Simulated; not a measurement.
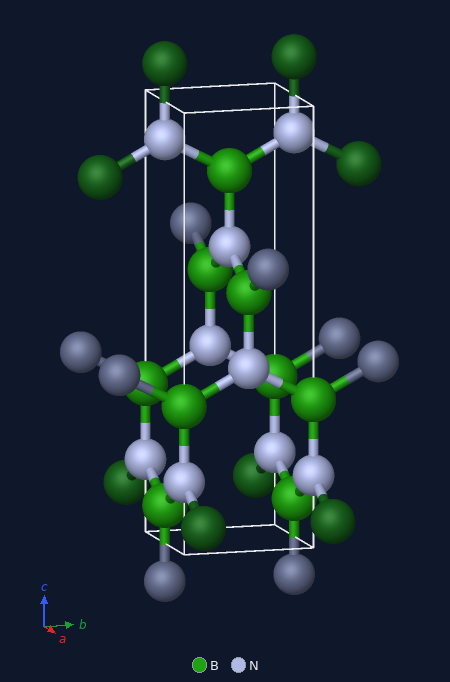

Figure: ball-and-stick view slightly off an axis. The edges of the conventional unit cell are marked. Bonds that leave the box are completed with the atoms at their other ends, in fainter colours. Cell: a = 2.62 Å, b = 2.62 Å, c = 8.69 Å, α = 90.00°, β = 90.00°, γ = 90.00°.

The model was built from a structure type filled with these elements by a generator (whether the compound takes this form wasn't checked). Earlier steps of the study may have refined or changed the cell and positions. The program was used for an electronic-structure calculation on it.

### What structure is drawn here?

Formula: BN. The space group is I4_1md (No. 109); the lattice is body-centred tetragonal. The cell holds 8 atoms (4 B, 4 N), Z = 4. The B atoms are each bonded to three N in a trigonal planar arrangement at about 1.5 Å. Around each N lie three B in a trigonal planar arrangement at about 1.5 Å. The bonds build a three-dimensional framework.

Level of theory and settings: DFT PBE, scalar-relativistic, plane waves, PAW, a cutoff energy of 420 eV, k-points about 0.14 Å⁻¹ apart, Gaussian smearing of 0.1 eV, no spin polarisation.

### What is the electronic character?

No gap: in this calculation bands cross the Fermi level.

### How charged are the atoms, by the Bader scheme?

B +2.16 e; N -2.16 e.

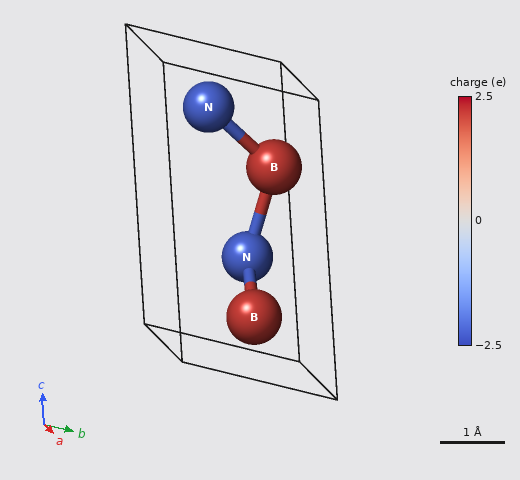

The atoms coloured by those charges. The run's cell of 4 atoms is drawn in a reduced setting, so axes and origin can differ from the first picture.

### Is the structure relaxed at this level of theory?

Yes. All forces vanish to within 0.01 eV/Å. The pressure is 0.0 GPa, close to zero.

The PBE single point behind this (4 atoms in its input) took 5.8 min on one thread of Intel Xeon at 2.5 GHz (Skylake/Cascade Lake), with a peak memory of 0.9 GiB. The command was `dft run input.yaml --threads 1 --pin off --max-ram 2560MiB --backend cpu --events-out ev --progress --plain --runs-dir out`. The host was shared, and the program was a development build.
